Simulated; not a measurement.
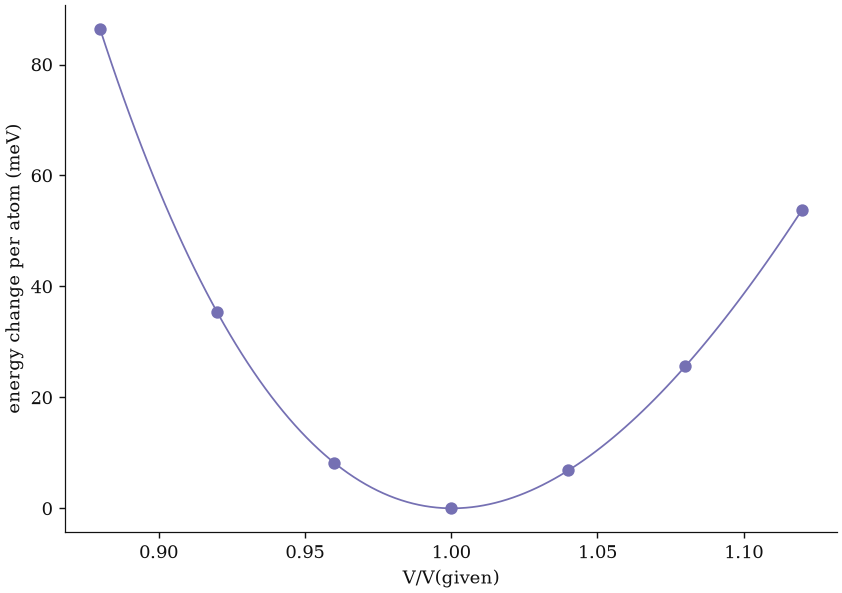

The figure shows the energy change per atom against V/V(given) for Se, space group Pm-3m (No. 221).

Starting cell:
```yaml
crystal:
  lattice:
    - [2.85535, 0.00000, 0.00000]
    - [0.00000, 2.85535, 0.00000]
    - [0.00000, 0.00000, 2.85535]
  atoms:
    - { symbol: Se, position: [0.00000, 0.00000, 0.00000] }
```

Calculation: plane-wave DFT, scalar-relativistic PAW made under PBE with cores redone for the functional, no dispersion; the given relaxed cell is scaled uniformly, energy at zero smearing counts from the unscaled cell, pressure at the given Fermi-Dirac smearing is positive in compression. Level: RPBE, no spin polarisation.

```tsv
setting	value
wave cutoff	420 eV
smearing width	0.1 eV
k mesh	12×12×12
```

V(given) is 23.28 Å³/atom.

From this curve and the settings, what does the calculation give for the pressure at the same points?

The pressure falls from 11.18 GPa at V/V(given) 0.88 to −5.46 GPa at 1.12, and changes sign near 1.00.

| V/V(given) | pressure (GPa) |
| --- | --- |
| 0.88 | 11.18 |
| 0.92 | 6.62 |
| 0.96 | 2.98 |
| 1.00 | 0.09 |
| 1.04 | −2.21 |
| 1.08 | −4.03 |
| 1.12 | −5.46 |

Run times: 7 timed runs behind this (RPBE equation of state) needed 0.85 to 0.96 s of wall time each (median 0.89 s), on 2 threads of Arm Neoverse V1. The hosts were shared, so the times are rough. The program was a development build.
